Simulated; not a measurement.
## Geometry relaxation, with input and output: B48N47 (charge −1) (part 3 of 3)

B48N47 (defect cell, 95 atoms in the cell, total charge −1); DFT, PBEsol, PAW, plane waves; cutoff 420 eV, 1×1×1 k-mesh, Fermi–Dirac smearing of 0.01 eV.

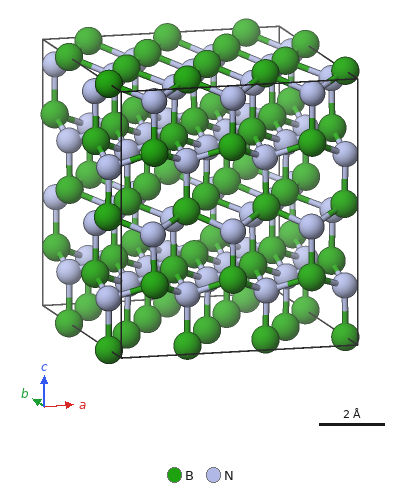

*The structure as given in the input (ball-and-stick view of the cell of the calculation, seen slightly off an axis).*

## Output, continued
```
  k-point 0: bands = ["-8.9907", "-8.3396", "-8.2111", "-8.0752", "-7.5803", "-7.4336", "-7.3180", "-7.0374", "-6.8446", "-6.6886", ... 75 levels left out ..., "3.9125", "3.9575", "4.0523", "4.0933", "4.2163", "4.2644", "4.3107", "4.3826", "4.4801", "4.5301", "4.7130", "4.7581", "4.9433", "5.0814", "5.1810", "5.2323", "5.4009", "5.4615", "5.4857", "5.5694", "5.6340", "5.7185", "5.7678", "5.8107", "5.8562", "5.8844", "5.9321", "5.9805", "6.0685",
      "6.1448", "6.1696", "6.1942", "6.2855", "6.3275", "6.3721", "6.4069", "6.4570", "6.5540", "6.5966", "6.6466", "6.7479", "6.8439", "6.9137", "6.9506", "6.9829", "7.0438", "7.0694", "7.0902", "7.1065", "7.1339", "7.1514", "7.2131", "7.2572", "7.3109", "7.3374", "7.3539", "7.4400", "7.5162", "7.5444", "7.6078", "7.6990", "7.7640", "7.8748", "7.9074", "7.9895", "8.0238", "8.0868", "8.0943", "8.1273",
      "8.1337", "8.1708", "8.2007", "8.2524", "8.2611", "8.3020", "8.3246", "8.3682", "8.4102", "8.4424", "8.4823", "8.5190", "8.5546", "8.6000", "8.6610", "8.7328", "8.7542", "8.8944", "8.9798", "9.0252", "9.1322", "9.2073", "9.2354", "9.3497", "9.4522", "9.5924", "9.6050", "9.7661", "9.8980", "9.9597", "10.0478", "10.2102", "10.3947", "10.6666", "11.1362", "13.5045", "15.4388", "16.5048", "17.1005", "17.3011",
      "17.6553", "17.7526", "17.9405", "18.0667", "18.1412", "18.3253", "18.3820", "18.4447", "18.4786", "18.5298", "18.5790", "18.6485", "18.6700", "18.7577", "18.7870", "18.8400", "18.8790", "18.9739", "19.0678", "19.1306", "19.1677", "19.2036", "19.2498", "19.3419", "19.4132", "19.4808", "19.5837", "19.6407", "19.7468", "19.8967", "19.9537", "19.9912", "20.0692", "20.1203", "20.1835", "20.2206", "20.2750", "20.3853", "20.4432", "20.5395",
      "20.6047", "20.6632", "20.6767", "20.8026", "20.8504", "20.9417", "21.0232", "21.0963", "21.2792", "21.3051", "21.3591", "21.4007", "21.4531", "21.4835", "21.4999", "21.5477", "21.5729", "21.5944", "21.6787", "21.7187", "21.7661", "21.7962", "21.8118", "21.8503", "21.8818", "21.9214", "21.9561", "22.0249", "22.0712", "22.1335", "22.1923", "22.2339", "22.2586", "22.3166", "22.3432", "22.4014", "22.4640", "22.4936", "22.5386", "22.5857",
      "22.6673", "22.7099", "22.7746", "22.7809", "22.8126", "22.8378", "22.9544", "22.9729", "23.0732", "23.1268", "23.1774"]
--- Relaxed structure (22 steps of the walk, 19 accepted, 0 SCFs on fresh bases) ---
  F+E_penalty+E_count = -25221.50901828 eV   max|allowed force component| = 1.600e-2 eV/Å
  atoms:
    - { symbol: B, position: [-0.00018129547922056226, 0.1669671122038475, 1.0003552210671571] }
    - { symbol: B, position: [0.9975032149997143, 0.1670512808442545, 0.4998019238117742] }
    - { symbol: B, position: [0.3330946117096571, 0.16667516683177402, 1.001656194869086] }
    - { symbol: B, position: [0.3303119144807658, 0.16402552088789552, 0.5000121102576605] }
    - { symbol: B, position: [0.1664684180387613, 0.41678635971925254, 1.0017566137097216] }
    - { symbol: B, position: [0.1615224625115885, 0.4126785069984638, 0.49947453123307567] }
    - { symbol: B, position: [0.0017313789625688595, 0.6669111451697691, 0.9992136108530029] }
    - { symbol: B, position: [0.006249358683562309, 0.6672300551990007, 0.49874786904388363] }
    - { symbol: B, position: [0.6664196309894772, 0.16756242020285103, 0.0018312425307600755] }
    - { symbol: B, position: [0.6627013750091426, 0.17219815684714543, 0.5005174192853646] }
    - { symbol: B, position: [0.5000400902566978, 0.4183618864861665, 1.0044120055197303] }
    - { symbol: B, position: [0.47026682139318005, 0.42509877265820417, 0.5148894672635208] }
    - { symbol: B, position: [0.33523454623242305, 0.6676333758475098, 1.00126761216545] }
    - { symbol: B, position: [0.3669229582015492, 0.6046703144200943, 0.5051619324462222] }
    - { symbol: B, position: [0.16761006828066582, 0.9166063154623767, -0.000735988504258915] }
    - { symbol: B, position: [0.17091486433215566, 0.9147276424522228, 0.49701816880453675] }
    - { symbol: B, position: [0.8331357131292927, 0.4173191233960206, 1.0010538532351394] }
    - { symbol: B, position: [0.8270658301101099, 0.41887491421853656, 0.5000407465355852] }
    - { symbol: B, position: [0.6688082489053424, 0.6681086642293538, -0.0010570282523838241] }
    - { symbol: B, position: [0.6662500032423018, 0.67266602662991, 0.4904496168063888] }
    - { symbol: B, position: [0.5005944259608992, 0.9170985090531197, 0.9990089385524675] }
    - { symbol: B, position: [0.4972599423937328, 0.9175962547239492, 0.49661408617213304] }
    - { symbol: B, position: [0.8341622262384738, 0.9172168639561176, -0.0012099019561616546] }
    - { symbol: B, position: [0.8340507488597976, 0.9181721067322995, 0.4985744890997682] }
    - { symbol: B, position: [0.16594128937873032, 0.08402005694172705, 0.2506834292295] }
    - { symbol: B, position: [0.16653071425084054, 0.08140983262835946, 0.7497440232862241] }
    - { symbol: B, position: [-0.0015773914530288874, 0.3348046757282285, 0.2509312298409252] }
    - { symbol: B, position: [-0.0013632603643073745, 0.33279389781072727, 0.7505629667409267] }
    - { symbol: B, position: [0.5002203595232559, 0.08492243314614857, 0.25088351419491767] }
    - { symbol: B, position: [0.49923210101530235, 0.08222124375429136, 0.7498889940540221] }
    - { symbol: B, position: [0.33226596766845856, 0.334310274506259, 0.2536533153771712] }
    - { symbol: B, position: [0.33182838936873327, 0.3308586688666479, 0.7542493217499661] }
    - { symbol: B, position: [0.17044853398335932, 0.5837890871630871, 0.25131139312807715] }
    - { symbol: B, position: [0.16944318600636954, 0.5813730893816627, 0.7489097836719547] }
    - { symbol: B, position: [0.0017888709553519812, 0.8343734239668155, 0.24920136663246306] }
    - { symbol: B, position: [1.0013864830353567, 0.8324728271533588, 0.7481577373033363] }
    - { symbol: B, position: [0.8328240959865892, 0.08561388678078381, 0.25035031087138065] }
    - { symbol: B, position: [0.8326201389007264, 0.0827934212421742, 0.7495374441331147] }
    - { symbol: B, position: [0.6640007081960845, 0.3379084643775344, 0.254976118833321] }
    - { symbol: B, position: [0.6650233432465391, 0.33166246654439524, 0.752861817167481] }
    - { symbol: B, position: [0.5056825359490167, 0.5940204005567546, 0.2516713172676159] }
    - { symbol: B, position: [0.5010577469368708, 0.5797184325500027, 0.7538372170848634] }
    - { symbol: B, position: [0.33441466392121644, 0.8372474300675724, 0.2538614857443706] }
    - { symbol: B, position: [0.33512659120705907, 0.8296081531867394, 0.7449535128789437] }
    - { symbol: B, position: [0.8355093277605269, 0.5853864314396999, 0.24901549491804942] }
    - { symbol: B, position: [0.8336409394737748, 0.5829695924824104, 0.7471780003781564] }
    - { symbol: B, position: [0.6683911296208171, 0.836716406781198, 0.24804189052856554] }
    - { symbol: B, position: [0.6659911616841017, 0.8325025328441965, 0.7467100965540285] }
    - { symbol: N, position: [0.9995297026261938, 0.16832111478953743, 0.18726788073788178] }
    - { symbol: N, position: [-0.0009310846014272832, 0.16581772493668623, 0.6875921154000012] }
    - { symbol: N, position: [0.33337328326300536, 0.1677838741162065, 0.18800469348943627] }
    - { symbol: N, position: [0.33204176607254243, 0.16475831586459594, 0.6885661145024402] }
    - { symbol: N, position: [0.16642727883968872, 0.41729021865319355, 0.18803141218222108] }
    - { symbol: N, position: [0.16488578590914724, 0.41438468548557134, 0.6884738671197658] }
    - { symbol: N, position: [0.0026835590092630585, 0.6675495314448017, 0.18657490211901412] }
    - { symbol: N, position: [0.0023062324994691566, 0.665769891899348, 0.6857997907169461] }
    - { symbol: N, position: [0.6661468420296902, 0.1695710066892254, 0.18884624440366565] }
    - { symbol: N, position: [0.6660356340449917, 0.16630413260756108, 0.6881793899549163] }
    - { symbol: N, position: [0.4994430660208089, 0.42196715095299286, 0.19435111734198268] }
    - { symbol: N, position: [0.49810685376597225, 0.41119848061195036, 0.6972054115621815] }
    - { symbol: N, position: [0.3362625878872193, 0.6691442346404867, 0.1891994592410869] }
    - { symbol: N, position: [0.3393318756954995, 0.6597481271072714, 0.6864956986128744] }
    - { symbol: N, position: [0.16691171695507478, 0.9182395808213426, 0.18554305696365309] }
    - { symbol: N, position: [0.1678085714576127, 0.9146735376245493, 0.6859606483107316] }
    - { symbol: N, position: [0.8328160314121758, 0.41884334527688727, 0.18786568772101592] }
    - { symbol: N, position: [0.8315732069366697, 0.4163574144674786, 0.6879458731894675] }
    - { symbol: N, position: [0.6706096297350483, 0.6705249636848907, 0.18483832642386025] }
    - { symbol: N, position: [0.6651386582385823, 0.6648576473152795, 0.6822528955271688] }
    - { symbol: N, position: [0.5019689435268989, 0.9188969145176986, 0.1851807322461313] }
    - { symbol: N, position: [0.5002515837697393, 0.9160579890664821, 0.6855630676865964] }
    - { symbol: N, position: [0.834792122331335, 0.918882329817773, 0.1859836344826783] }
    - { symbol: N, position: [0.8337897596047191, 0.9160030550192272, 0.6858579065103353] }
    - { symbol: N, position: [0.1627003472350379, 0.083385530151107, 0.43734363629807743] }
    - { symbol: N, position: [0.16643826052061553, 0.0833198035870078, 0.9373101216956822] }
    - { symbol: N, position: [-0.006373802911305863, 0.3333042158218659, 0.43775224603279694] }
    - { symbol: N, position: [0.9993698616501467, 0.33352240161685537, 0.9380700432897371] }
    - { symbol: N, position: [0.5003788538365145, 0.08657666487770833, 0.4375255527882677] }
    - { symbol: N, position: [0.4999270900017683, 0.08387405549026836, 0.9374955432383791] }
    - { symbol: N, position: [0.32435445038257027, 0.3259550292462905, 0.43951775169369617] }
    - { symbol: N, position: [0.3325836749798256, 0.3332189559932598, 0.941142561893409] }
    - { symbol: N, position: [0.17248455742570512, 0.5779376318134349, 0.43598929844372575] }
    - { symbol: N, position: [0.16827499791435643, 0.5832305558889027, 0.9375648864679913] }
    - { symbol: N, position: [1.0014436037127044, 0.83335749893946, 0.43574273375459927] }
    - { symbol: N, position: [1.0007379087048704, 0.8333960502398899, 0.9359599466374642] }
    - { symbol: N, position: [0.8312569833177995, 0.08586788026656486, 0.4372034722902848] }
    - { symbol: N, position: [0.8330352150791905, 0.08378195941939905, 0.9372563351602359] }
    - { symbol: N, position: [0.6582611920114951, 0.34193993265453443, 0.4401886570970532] }
    - { symbol: N, position: [0.6665837564783188, 0.33368258925986355, 0.9406340741576737] }
    - { symbol: N, position: [0.5022339153188556, 0.5837661923399293, 0.9400492129740396] }
    - { symbol: N, position: [0.3355305808143781, 0.8445006929975091, 0.43166001595029213] }
    - { symbol: N, position: [0.33432667220899837, 0.8328517422194205, 0.9356041033192788] }
    - { symbol: N, position: [0.8328736170458277, 0.5852042641547472, 0.43519646084432184] }
    - { symbol: N, position: [0.8342799269274318, 0.5838978877753971, 0.9357507694685021] }
    - { symbol: N, position: [0.6680582841671755, 0.8369999740525498, 0.4344593898874] }
    - { symbol: N, position: [0.6674612624534201, 0.8337465987120855, 0.9347877440520442] }
--- Löwdin populations: 95 sites ---
  site symbol       q [e]
     0      B      2.7047
     1      B      2.7085
     2      B      2.7051
     3      B      2.7076
     4      B      2.7061
     5      B      2.6931
     6      B      2.7050
     7      B      2.6968
     8      B      2.7053
     9      B      2.7041
    10      B      2.6984
    11      B      2.8953
    12      B      2.7048
    13      B      2.9240
    14      B      2.7070
    15      B      2.7110
    16      B      2.7059
    17      B      2.7058
    18      B      2.7080
    19      B      2.7879
    20      B      2.7077
    21      B      2.7074
    22      B      2.7046
    23      B      2.7042
    24      B      2.7007
    25      B      2.7057
    26      B      2.7025
    27      B      2.7073
    28      B      2.7013
    29      B      2.7041
    30      B      2.6982
    31      B      2.7019
    32      B      2.7002
    33      B      2.7015
    34      B      2.7013
    35      B      2.7049
    36      B      2.7038
    37      B      2.7052
    38      B      2.7062
    39      B      2.7082
    40      B      2.8116
    41      B      2.6985
    42      B      2.7119
    43      B      2.7017
    44      B      2.6997
    45      B      2.7067
    46      B      2.6966
    47      B      2.7045
    48      N      5.2804
    49      N      5.2814
    50      N      5.2808
    51      N      5.2805
    52      N      5.2812
    53      N      5.2804
    54      N      5.2824
    55      N      5.2804
    56      N      5.2833
    57      N      5.2790
    58      N      5.2756
    59      N      5.2614
    60      N      5.2731
    61      N      5.2668
    62      N      5.2816
    63      N      5.2811
    64      N      5.2819
    65      N      5.2814
    66      N      5.2703
    67      N      5.2774
    68      N      5.2845
    69      N      5.2794
    70      N      5.2816
    71      N      5.2816
    72      N      5.2836
    73      N      5.2819
    74      N      5.2818
    75      N      5.2814
    76      N      5.2819
    77      N      5.2817
    78      N      5.2647
    79      N      5.2794
    80      N      5.2730
    81      N      5.2820
    82      N      5.2813
    83      N      5.2817
    84      N      5.2816
    85      N      5.2815
    86      N      5.2965
    87      N      5.2793
    88      N      5.2801
    89      N      5.3874
    90      N      5.2836
    91      N      5.2754
    92      N      5.2824
    93      N      5.2705
    94      N      5.2819
  spilling = 0.003594 (of n_electrons = 380.000000)
```

## Key numbers

```csv
quantity,value
outcome,converged
electrons treated,380
free energy,−25221.5090 eV
Fermi energy,14.472 eV
largest force (length of the vector) at the end,0.019 eV/Å
hardware,"8 threads of Arm Neoverse-V1, 18 GiB of memory available, shared host"
wall time,2.4 min (CPU time 17 min)
peak memory,1.2 GiB
```

## Remarks

The k-point mesh may be coarse for a cell of this size, so the results may not be converged.
